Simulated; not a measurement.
AlGaN2: geometry relaxation

AlGaN2 (4 atoms in the cell), computed with DFT PBE, scalar-relativistic, plane waves, PAW, no spin polarisation.

The structure was made by a generator, so it may or may not be a known phase. Figures and captions count atoms from 1; the log counts them from 0 in places.

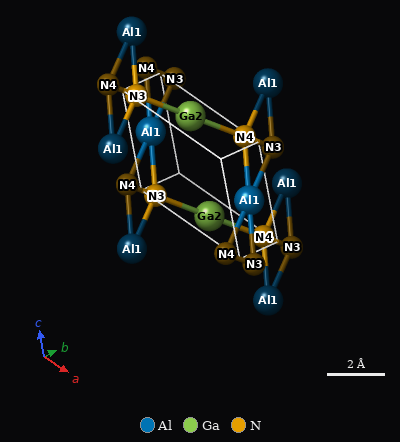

Figure 1. The starting structure (ball-and-stick view of the cell of the calculation, seen slightly off an axis; neighbours outside the cell are drawn fainter; atoms are numbered from 1 in the order of the input). An atom can appear more than once, as a periodic image. Near neighbours in the periodic cell (some may lie outside the picture): Al has 4 N at 2.31 Å; Ga has 2 N at 2.31 Å; N has 2 Al at 2.31 Å, 1 Ga at 2.31 Å and 1 N at 1.21 Å.

Input file
```yaml
crystal:
  lattice:
    - [-2.2293708609, 2.5428407148, 2.9212345178]
    - [2.2293708609, -2.5428407148, 2.9212345178]
    - [2.2293708609, 2.5428407148, -2.9212345178]
  atoms:
    - { symbol: Al, position: [0.0, 0.5, 0.5] }
    - { symbol: Ga, position: [0.5, 0.5, 0.0] }
    - { symbol: "N", position: [0.1038811623, 0.1038811623, 0.0] }
    - { symbol: "N", position: [0.8961188377, 0.8961188377, 0.0] }
basis:
  ecutwfc: 420
kpoints:
  mp_grid: { grid: [14, 14, 14] }
hamiltonian:
  xc: pbe
scf:
  occupations: { method: gaussian, width: 0.1 }
output:
  forces: true
  stress: true
  eigenvalues: true
  write_density: true
  write_potential: true
  elf: true
  volumetric_format: npy
relax:
  adjacent_minimum: "off"
  f_tol: 0.01
  max_steps: 80
  cell: { stress_tol: 0.05 }
```

Run on 1 thread of Intel Xeon (Granite Rapids), 128 GiB of memory available, shared host.

Command:
```bash
dft run input.yaml --threads 1 --pin off --max-ram 2560MiB --backend cpu --events-out ev --progress --plain --runs-dir out
```

The program's output
```
Engine: dft, x86_64-unknown-linux-gnu
Pseudopotentials: kind: paw
Pseudopotential: Al, paw, valence charge 3, recommended cutoff 420 eV (normal), Al.paw
Pseudopotential: Ga, paw, valence charge 13, recommended cutoff 420 eV (normal), Ga.paw
Pseudopotential: N, paw, valence charge 5, recommended cutoff 420 eV (normal), N.paw
Functional definition: PBE
  parameter kappa = 0.804
  parameter beta = 0.06672455060314922
  exchange = pbe_x(kappa = kappa, mu = beta*pi^2/3)
  correlation = pbe_c(beta = beta)
Crystal: 4 atoms, lattice volume = 66.241 Å³
Basis set: ecut = 420 eV, 1291 PW (Γ), exchange–correlation on 60×60×60 points (8 copies of the dense FFT grid, shifted against one another)
Bands: 17, of which v1, the nominal top of the filled ones, is band 13 counted from 1 (12 counted from 0)
Symmetry: 8 space group operations
Space group: Immm (ITA 71), of the structure as read, at distance tolerance 4.0e-5 Å
k-points: 428 of 2744
Non-local potential: Al, projectors of the file, l = 0: 2, l = 1: 2, l = 2: 1
Non-local potential: Ga, projectors of the file, l = 0: 2, l = 1: 2, l = 2: 3, l = 3: 1
Non-local potential: N, projectors of the file, l = 0: 2, l = 1: 2, l = 2: 1
PAW form: soft (Blöchl's): semilocal exchange-correlation on the pseudo side does not see the compensation charge
PAW one-centre angular grid: Al, 110 points (default); XC on 64 Gauss nodes
PAW one-centre angular grid: Ga, 590 points (default); XC on 64 Gauss nodes
PAW one-centre angular grid: N, 110 points (default); XC on 64 Gauss nodes
Initial density: superposition of atomic densities (neutral atoms: chi_scale 0, normalization atom), corrected by the library's trained network
Initial wavefunctions: pseudopotential atomic-orbital guess
Functional: x = pbe(κ = 0.804, μ = 0.2195149727645171), c = pbe(β = 0.06672455060314922)
SCF iter   1: F=—  HF=-5085.841083 eV  |F-HF|=—  |Δ(HF+E_count)|=         —  Δρ=6.60e-3  dr2=2.07e-2  ethr=1.77e-3  ⟨swp⟩=5.6  Hψ=37417  notcnv=0
preconditioner: auto → Kerker (q_TF=auto, 2.335 Å⁻¹)  [metal: Δε(μ)=0.020 eV  Ē_g=13.035 eV  σ=0.100 eV  W_gap=0.11  n_scr=14 (ndim 8)  ℏωp=23.3 eV  f_vac=0.000  D(μ)=0.60/eV (n_scr^D=0)]
SCF iter   2: F=—  HF=-5085.844970 eV  |F-HF|=—  |Δ(HF+E_count)|=   3.89e-3  Δρ=4.08e-3  dr2=9.47e-3  ethr=7.96e-5  ⟨swp⟩=1.1  Hψ=10734  notcnv=0
SCF iter   3: F=—  HF=-5085.846614 eV  |F-HF|=—  |Δ(HF+E_count)|=   1.64e-3  Δρ=7.64e-4  dr2=4.95e-4  ethr=3.64e-5  ⟨swp⟩=2.2  Hψ=12864  notcnv=0
SCF iter   4: F=—  HF=-5085.846727 eV  |F-HF|=—  |Δ(HF+E_count)|=   1.14e-4  Δρ=5.33e-4  dr2=1.96e-4  ethr=1.90e-6  ⟨swp⟩=2.1  Hψ=11685  notcnv=0
SCF iter   5: F=—  HF=-5085.846765 eV  |F-HF|=—  |Δ(HF+E_count)|=   3.81e-5  Δρ=2.03e-4  dr2=4.50e-5  ethr=7.55e-7  ⟨swp⟩=2.1  Hψ=11315  notcnv=0
SCF iter   6: F=—  HF=-5085.846769 eV  |F-HF|=—  |Δ(HF+E_count)|=   3.21e-6  Δρ=7.89e-5  dr2=6.48e-6  ethr=1.73e-7  ⟨swp⟩=2.2  Hψ=9439  notcnv=0
SCF iter   7: F=—  HF=-5085.846772 eV  |F-HF|=—  |Δ(HF+E_count)|=   3.19e-6  Δρ=1.50e-5  dr2=2.96e-7  ethr=2.49e-8  ⟨swp⟩=2.7  Hψ=12445  notcnv=0
SCF iter   8: F=-5085.846772 eV  HF=-5085.846772 eV  |F-HF|=5.45e-9  |Δ(HF+E_count)|=   7.35e-8  Δρ=4.62e-6  dr2=1.86e-8  ethr=3.85e-10  ⟨swp⟩=9.0  Hψ=48362  notcnv=0
SCF 1 converged in 8 iterations: F = -5085.846772 eV  dr2 = 1.86e-8
  greatest PAW one-centre occupation: 0.996 electrons in one spin orbital (limit 2), on the Ga atom at site 1 (counted from 0), in its partial waves of l = 2
relax step   1: F+E_penalty+E_count = -5085.84677197 eV  Δ(F+E_penalty+E_count) = +0.000e0 eV  max|allowed force component| = 3.523e-3 eV/Å  Δτ_max = 0.0000 Å  P = +0.043 GPa  Ω = 66.241 Å³  (8 SCF iters, dr2 threshold 1.00e-7 eV, accepted)
Crystal: 4 atoms, lattice volume = 66.274 Å³
Initial density: handed on by an earlier stage of this run
Initial wavefunctions: those handed on with the density
iter 1 solved again at ethr=1.38e-8 eV; its pass at ethr=3.10e-3 eV (dr2=3.60e-6 eV) is discarded
SCF iter   1: F=—  HF=-5085.846788 eV  |F-HF|=—  |Δ(HF+E_count)|=         —  Δρ=1.01e-4  dr2=4.89e-6  ethr=1.38e-8  ⟨swp⟩=2.0  Hψ=42856  notcnv=0
preconditioner: auto → Kerker (q_TF=auto, 2.334 Å⁻¹)  [metal: Δε(μ)=0.013 eV  Ē_g=12.997 eV  σ=0.100 eV  W_gap=0.07  n_scr=14 (ndim 8)  ℏωp=23.3 eV  f_vac=0.002  D(μ)=0.60/eV (n_scr^D=0)]
SCF iter   2: F=—  HF=-5085.846767 eV  |F-HF|=—  |Δ(HF+E_count)|=   2.08e-5  Δρ=5.22e-5  dr2=1.75e-6  ethr=1.38e-8  ⟨swp⟩=1.9  Hψ=10958  notcnv=0
SCF iter   3: F=—  HF=-5085.846766 eV  |F-HF|=—  |Δ(HF+E_count)|=   3.70e-7  Δρ=1.49e-5  dr2=1.88e-7  ethr=6.72e-9  ⟨swp⟩=2.5  Hψ=12225  notcnv=0
iter 4 did not close the SCF: its close was put off for the readings that it lacked (scf_convergence_deferred on its scf_iter line)
SCF iter   4: F=-5085.846766 eV  HF=-5085.846766 eV  |F-HF|=6.00e-9  |Δ(HF+E_count)|=   8.66e-8  Δρ=6.72e-6  dr2=3.54e-8  ethr=7.22e-10  ⟨swp⟩=2.0  Hψ=12030  notcnv=0
iter 5 did not close the SCF: its close was put off for the readings that it lacked (scf_convergence_deferred on its scf_iter line)
SCF iter   5: F=-5085.846766 eV  HF=-5085.846766 eV  |F-HF|=8.77e-10  |Δ(HF+E_count)|=  6.86e-10  Δρ=2.07e-6  dr2=4.31e-9  ethr=1.36e-10  ⟨swp⟩=2.0  Hψ=12196  notcnv=0
SCF iter   6: F=-5085.846766 eV  HF=-5085.846766 eV  |F-HF|=2.06e-10  |Δ(HF+E_count)|=   1.54e-9  Δρ=5.71e-7  dr2=4.27e-10  ethr=1.66e-11  ⟨swp⟩=5.2  Hψ=39290  notcnv=0
SCF 2 converged in 6 iterations: F = -5085.846766 eV  dr2 = 4.27e-10
relax step   2: F+E_penalty+E_count = -5085.84676640 eV  Δ(F+E_penalty+E_count) = +5.574e-6 eV  max|allowed force component| = 4.674e-3 eV/Å  Δτ_max = 0.0004 Å  P = +0.020 GPa  Ω = 66.274 Å³  energy of the carried Pulay correction = -4.863e-5 eV  (6 SCF iters, dr2 threshold 7.42e-8 eV, accepted)
Crystal: 4 atoms, lattice volume = 66.314 Å³
iter 1 solved again at ethr=1.42e-8 eV; its pass at ethr=3.10e-3 eV (dr2=3.70e-6 eV) is discarded
SCF iter   1: F=—  HF=-5085.846742 eV  |F-HF|=—  |Δ(HF+E_count)|=         —  Δρ=1.06e-4  dr2=5.05e-6  ethr=1.42e-8  ⟨swp⟩=2.1  Hψ=42851  notcnv=0
preconditioner: auto → Kerker (q_TF=auto, 2.334 Å⁻¹)  [metal: Δε(μ)=0.012 eV  Ē_g=12.995 eV  σ=0.100 eV  W_gap=0.07  n_scr=14 (ndim 8)  ℏωp=23.3 eV  f_vac=0.002  D(μ)=0.60/eV (n_scr^D=0)]
SCF iter   2: F=—  HF=-5085.846721 eV  |F-HF|=—  |Δ(HF+E_count)|=   2.07e-5  Δρ=5.32e-5  dr2=1.65e-6  ethr=1.42e-8  ⟨swp⟩=1.8  Hψ=9708  notcnv=0
SCF iter   3: F=—  HF=-5085.846721 eV  |F-HF|=—  |Δ(HF+E_count)|=   3.48e-7  Δρ=1.40e-5  dr2=1.66e-7  ethr=6.36e-9  ⟨swp⟩=2.8  Hψ=12711  notcnv=0
SCF iter   4: F=—  HF=-5085.846721 eV  |F-HF|=—  |Δ(HF+E_count)|=   7.00e-8  Δρ=5.98e-6  dr2=2.71e-8  ethr=6.38e-10  ⟨swp⟩=2.0  Hψ=12047  notcnv=0
iter 5 did not close the SCF: its close was put off for the readings that it lacked (scf_convergence_deferred on its scf_iter line)
SCF iter   5: F=-5085.846721 eV  HF=-5085.846721 eV  |F-HF|=2.45e-10  |Δ(HF+E_count)|=   4.73e-9  Δρ=1.96e-6  dr2=2.96e-9  ethr=1.04e-10  ⟨swp⟩=2.0  Hψ=12198  notcnv=0
SCF iter   6: F=-5085.846721 eV  HF=-5085.846721 eV  |F-HF|=6.73e-11  |Δ(HF+E_count)|=  4.48e-10  Δρ=3.67e-7  dr2=1.56e-10  ethr=1.14e-11  ⟨swp⟩=5.1  Hψ=37899  notcnv=0
SCF 3 converged in 6 iterations: F = -5085.846721 eV  dr2 = 1.56e-10
relax step   3: F+E_penalty+E_count = -5085.84672055 eV  Δ(F+E_penalty+E_count) = +4.585e-5 eV  max|allowed force component| = 1.175e-3 eV/Å  Δτ_max = 0.0004 Å  P = -0.005 GPa  Ω = 66.314 Å³  energy of the carried Pulay correction = -1.097e-4 eV  (6 SCF iters, dr2 threshold 1.58e-8 eV, accepted)
Initial wavefunctions: pseudopotential atomic-orbital guess (no wavefunctions were taken with the density)
iter 1 solved again at ethr=1.34e-7 eV; its pass at ethr=3.10e-3 eV (dr2=3.48e-5 eV) is discarded
SCF iter   1: F=—  HF=-5085.846794 eV  |F-HF|=—  |Δ(HF+E_count)|=         —  Δρ=7.10e-5  dr2=7.31e-8  ethr=1.34e-7  ⟨swp⟩=3.5  Hψ=57416  notcnv=0
preconditioner: auto → Kerker (q_TF=auto, 2.334 Å⁻¹)  [metal: Δε(μ)=0.012 eV  Ē_g=12.996 eV  σ=0.100 eV  W_gap=0.07  n_scr=14 (ndim 8)  ℏωp=23.3 eV  f_vac=0.002  D(μ)=0.60/eV (n_scr^D=0)]
SCF iter   2: F=—  HF=-5085.846816 eV  |F-HF|=—  |Δ(HF+E_count)|=   2.17e-5  Δρ=3.60e-5  dr2=1.86e-8  ethr=2.81e-10  ⟨swp⟩=2.2  Hψ=11062  notcnv=0
SCF iter   3: F=—  HF=-5085.846830 eV  |F-HF|=—  |Δ(HF+E_count)|=   1.45e-5  Δρ=1.20e-6  dr2=1.68e-10  ethr=7.14e-11  ⟨swp⟩=2.3  Hψ=10261  notcnv=0
iter 4 did not close the SCF: its close was put off for the readings that it lacked (scf_convergence_deferred on its scf_iter line)
SCF iter   4: F=-5085.846830 eV  HF=-5085.846830 eV  |F-HF|=0.00e0  |Δ(HF+E_count)|=   1.01e-8  Δρ=2.18e-7  dr2=2.13e-11  ethr=1.00e-12  ⟨swp⟩=2.0  Hψ=11795  notcnv=0
iter 5 did not close the SCF: its close was put off for the readings that it lacked (scf_convergence_deferred on its scf_iter line)
SCF iter   5: F=-5085.846830 eV  HF=-5085.846830 eV  |F-HF|=5.46e-12  |Δ(HF+E_count)|=  9.09e-12  Δρ=1.24e-7  dr2=7.33e-12  ethr=1.00e-12  ⟨swp⟩=1.0  Hψ=7276  notcnv=0
iter 6 did not close the SCF: its close was put off for the readings that it lacked (scf_convergence_deferred on its scf_iter line)
SCF iter   6: F=-5085.846830 eV  HF=-5085.846830 eV  |F-HF|=0.00e0  |Δ(HF+E_count)|=  7.28e-12  Δρ=2.76e-8  dr2=7.19e-13  ethr=1.00e-12  ⟨swp⟩=1.0  Hψ=7276  notcnv=0
iter 7 did not close the SCF: its close was put off for the readings that it lacked (scf_convergence_deferred on its scf_iter line)
SCF iter   7: F=-5085.846830 eV  HF=-5085.846830 eV  |F-HF|=0.00e0  |Δ(HF+E_count)|=    0.00e0  Δρ=1.41e-8  dr2=2.10e-13  ethr=1.00e-12  ⟨swp⟩=1.0  Hψ=7276  notcnv=0
SCF iter   8: F=-5085.846830 eV  HF=-5085.846830 eV  |F-HF|=1.82e-12  |Δ(HF+E_count)|=  1.82e-12  Δρ=3.45e-9  dr2=9.59e-15  ethr=1.00e-12  ⟨swp⟩=3.0  Hψ=24810  notcnv=0
SCF 4 converged in 8 iterations: F = -5085.846830 eV  dr2 = 9.59e-15
relax step   4: F+E_penalty+E_count = -5085.84683047 eV  Δ(F+E_penalty+E_count) = -1.099e-4 eV  max|allowed force component| = 1.235e-3 eV/Å  Δτ_max = 0.0000 Å  P = -0.002 GPa  Ω = 66.314 Å³  stress off target by 1.41e-2 GPa  SCF on the basis re-selected at this cell (its energy is not comparable with the rows above)  (8 SCF iters)
```

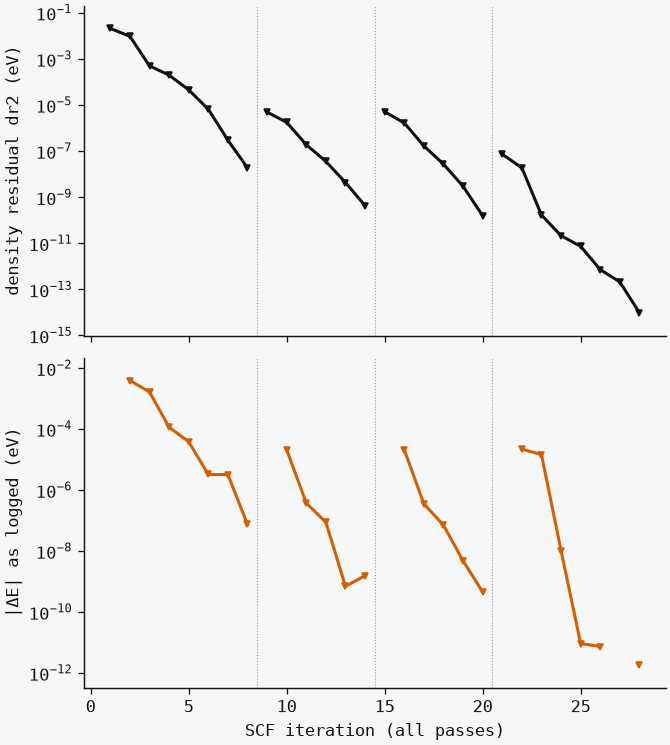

Figure 2. Convergence of the self-consistent field: density residual dr2 and size of the energy change against the SCF iteration. The dotted lines part the SCF passes of the relaxation: geometry steps, rejected trials and re-solves on a re-selected basis. The passes take 8, 6, 6 and 8 iterations.

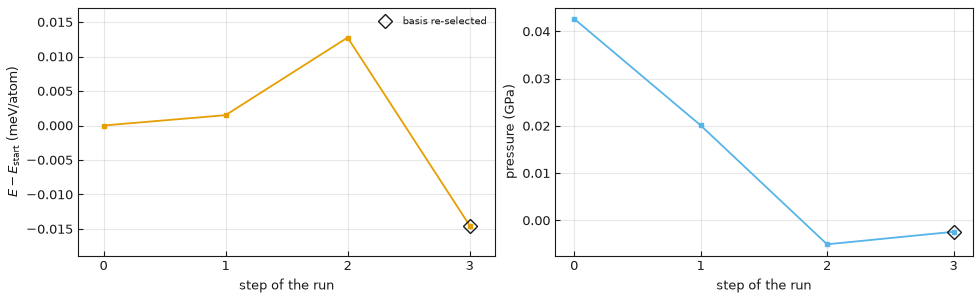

Figure 3. Progress of the relaxation, step by step (the first geometry is step 0 here and step 1 in the log). Over 2 geometry steps the energy rises by next to nothing (0.0 meV per atom). Largest force component: 0.0035 eV/Å at the start, 0.0012 eV/Å at the end. Pressure: 0.04 GPa at the start and 0.00 GPa at the end. No atom moves by more than 0.005 Å relative to the cell. A last SCF at the same geometry on a re-selected plane-wave basis shifts the energy by next to nothing (0.0 meV per atom).

```
basis re-selected at this cell: Δ(F+E_penalty+E_count) = -1.099e-4 eV, ΔP = +0.003 GPa vs the last step (what re-selecting the basis moved, of the pressure what is left beyond the Pulay correction that the steps carried, after the strain that the cell walked since its last selection, with what the two solves' SCF thresholds leave and, on support functions, any second-order correction that the steps lacked; it is no measure of the basis error at this ecutwfc). This SCF's stress stands 1.41e-2 GPa from its target on what of the cell is left free (relax.cell.stress_tol is 5.00e-2 GPa) and its largest allowed force component is 1.23e-3 eV/Å (relax.f_tol is 1.00e-2 eV/Å): within both
SCF converged after 8 iterations
Free energy (F): -5085.846830 eV
Harris-Foulkes:  -5085.846830 eV  (|F-HF|=1.82e-12)
Internal energy: -5085.843830 eV  (E = F + TS)
E sigma→0 (E₀):  -5085.845330 eV
Entropy (-TS):   -0.003000 eV (-0.750 meV/atom)
Fermi energy:    5.929192 eV
--- Per-component energies (eV) ---
  E_band       = -119.941250
  E_kinetic    = 392.006762
  E_local      = -2797.770342  (includes V_loc(G=0)·N_el)
  E_nonlocal   = 526.021918
  E_hartree    = 1220.150367
  E_xc         = -225.127081
  E_vxc        = -234.107181  (∫ρ·V_xc dr)
  E_paw        = -2706.427503  (= ΣΔE_a)
  E_vpaw       = -446.393226  (= ΣTr[D̂ρ^β])
  E_aug_tail   = 0.000085  (compensation charges beyond the density's cutoff)
  E_ewald      = -1494.698038
  E_smearing   = -0.003000  (= −TS)
  E_closure    = -0.000000  (closes the sum)
  Σ components = -5085.846830   (vs F -5085.846830, Δ=0.00e0)
--- Forces (eV/Å), atoms counted from 1 ---
  atom   1  Al     0.00000000     0.00000000    -0.00000000
  atom   2  Ga     0.00000000     0.00000000     0.00000000
  atom   3  N      0.00000000     0.00000000    -0.00123480
  atom   4  N      0.00000000     0.00000000     0.00123480
  max |Σ_I F_I| component: 0.00e0 eV/Å
--- Stress (GPa, compression-positive) ---
       -0.014139       0.000000       0.000000
        0.000000       0.002646       0.000000
        0.000000       0.000000       0.004253
  P = ⅓ Tr σ = -0.0024 GPa (-0.024 kbar)
--- Band table (eV; the first three rows and the last of 428) ---
  k-point 0: bands = ["-16.4537", "-9.0032", "-8.9672", "-8.8677", "-8.8607", "-8.8396", "-4.5435", "-3.2181", "-1.7944", "-0.5707", "2.8979", "5.5558", "5.5756", "5.8912", "6.8890", "8.9362", "9.0952"]
  k-point 1: bands = ["-16.4508", "-9.0030", "-8.9671", "-8.8676", "-8.8608", "-8.8393", "-4.5551", "-3.2280", "-1.7808", "-0.5686", "2.9288", "5.1959", "5.5037", "5.9125", "7.2695", "8.8616", "9.0863"]
  k-point 2: bands = ["-16.4428", "-9.0025", "-8.9669", "-8.8671", "-8.8610", "-8.8385", "-4.5875", "-3.2444", "-1.7578", "-0.5682", "3.0193", "4.5956", "5.2852", "6.0319", "7.8443", "8.5247", "9.4688"]
  k-point 427: bands = ["-16.3967", "-9.0027", "-8.9583", "-8.8747", "-8.8548", "-8.8261", "-5.1180", "-2.1651", "-1.4935", "-1.3184", "1.2607", "5.4036", "5.5583", "6.4644", "7.1766", "7.4070", "8.4066"]
--- Relaxed structure (3 steps of the walk, 3 accepted, 1 SCFs on fresh bases) ---
  F+E_penalty+E_count = -5085.84683047 eV   max|allowed force component| = 1.235e-3 eV/Å   (the final SCF, on the basis selected at the relaxed cell)
  cell:  # Å, volume = 66.3140 Å³
    - [-2.2291360219564247, 2.542157485868319, 2.9255415458239655]
    - [2.2291360219564247, -2.542157485868319, 2.9255415458239655]
    - [2.2291360219564247, 2.542157485868319, -2.9255415458239655]
  atoms:
    - { symbol: Al, position: [2.319657506696049e-21, 0.49999999999999994, 0.49999999999999994] }
    - { symbol: Ga, position: [0.4999999999999999, 0.4999999999999999, 3.4858574441022617e-35] }
    - { symbol: N, position: [0.10373564456991831, 0.10373564456991831, 7.94713990736109e-36] }
    - { symbol: N, position: [0.8962643554300815, 0.8962643554300815, 5.738307041261235e-35] }
```

Trajectory as extended XYZ (Å, eV, eV/Å), 4 frames, from step=1 to step=4
```
4
Lattice="-2.2294 2.5428 2.9212 2.2294 -2.5428 2.9212 2.2294 2.5428 -2.9212" Properties=species:S:1:pos:R:3:forces:R:3 step=1 energy=-5085.84677 pressure_GPa=0.04
Al    2.2294    0.0000    0.0000    0.0000   0.0000   0.0000
Ga    0.0000    0.0000    2.9212    0.0000   0.0000   0.0000
N     0.0000    0.0000    0.6069    0.0000   0.0000  -0.0035
N     0.0000    0.0000    5.2355    0.0000   0.0000   0.0035
4
Lattice="-2.2293 2.5423 2.9233 2.2293 -2.5423 2.9233 2.2293 2.5423 -2.9233" Properties=species:S:1:pos:R:3:forces:R:3 step=2 energy=-5085.84677 pressure_GPa=0.02
Al    2.2293    0.0000    0.0000    0.0000   0.0000   0.0000
Ga    0.0000    0.0000    2.9233    0.0000   0.0000   0.0000
N     0.0000    0.0000    0.6070    0.0000   0.0000  -0.0047
N     0.0000    0.0000    5.2397    0.0000   0.0000   0.0047
4
Lattice="-2.2291 2.5422 2.9255 2.2291 -2.5422 2.9255 2.2291 2.5422 -2.9255" Properties=species:S:1:pos:R:3:forces:R:3 step=3 energy=-5085.84672 pressure_GPa=-0.01
Al    2.2291    0.0000    0.0000    0.0000   0.0000   0.0000
Ga    0.0000    0.0000    2.9255    0.0000   0.0000   0.0000
N     0.0000    0.0000    0.6070    0.0000   0.0000  -0.0012
N     0.0000    0.0000    5.2441    0.0000   0.0000   0.0012
4
Lattice="-2.2291 2.5422 2.9255 2.2291 -2.5422 2.9255 2.2291 2.5422 -2.9255" Properties=species:S:1:pos:R:3:forces:R:3 step=4 energy=-5085.84683 pressure_GPa=-0.00
Al    2.2291    0.0000    0.0000    0.0000   0.0000   0.0000
Ga    0.0000    0.0000    2.9255    0.0000   0.0000   0.0000
N     0.0000    0.0000    0.6070    0.0000   0.0000  -0.0012
N     0.0000    0.0000    5.2441    0.0000   0.0000   0.0012
```

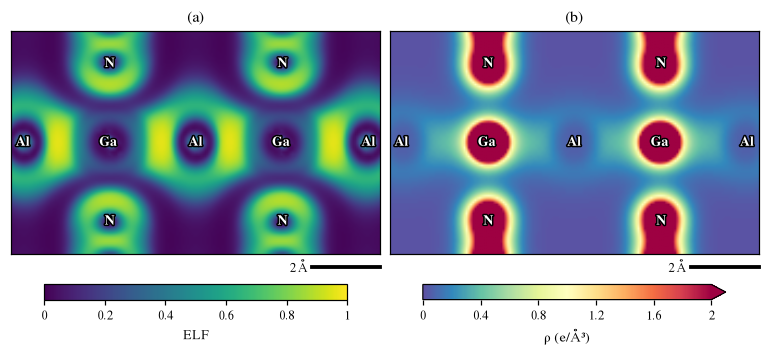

Figure 4. (a) electron localisation function; (b) valence electron density on the (100) plane of the conventional cell. Atoms in the plane: Al, Ga and N. Ga–N (2.32 Å): ρ at the midpoint is about 0.28 e/Å³; the ELF is about 0.15 at the midpoint; a polar contact without a shared pair, in a metal. Away from the nuclei the density in this plane falls to 0.02 e/Å³ at its lowest. The strong features right at Ga lie inside the PAW spheres (semicore, d or f shells) and say nothing about bonding. In a PAW calculation such maps are meaningful between the atoms, not at the nuclei.

Key numbers

```tsv
quantity	value
outcome	converged
space group (tolerance 0.01 Å)	Immm (71)
electrons treated	26
free energy	−5085.8468 eV
Fermi energy	5.929 eV
gap on the k-point mesh	none (metallic)
pressure	0.00 GPa
final volume	66.31 Å³
largest force (length of the vector) at the end	0.001 eV/Å
final cell	a = 4.471 Å, b = 4.471 Å, c = 4.471 Å, α = 120.19°, β = 110.70°, γ = 98.26°
wall time	58 s
peak memory	0.73 GiB
```
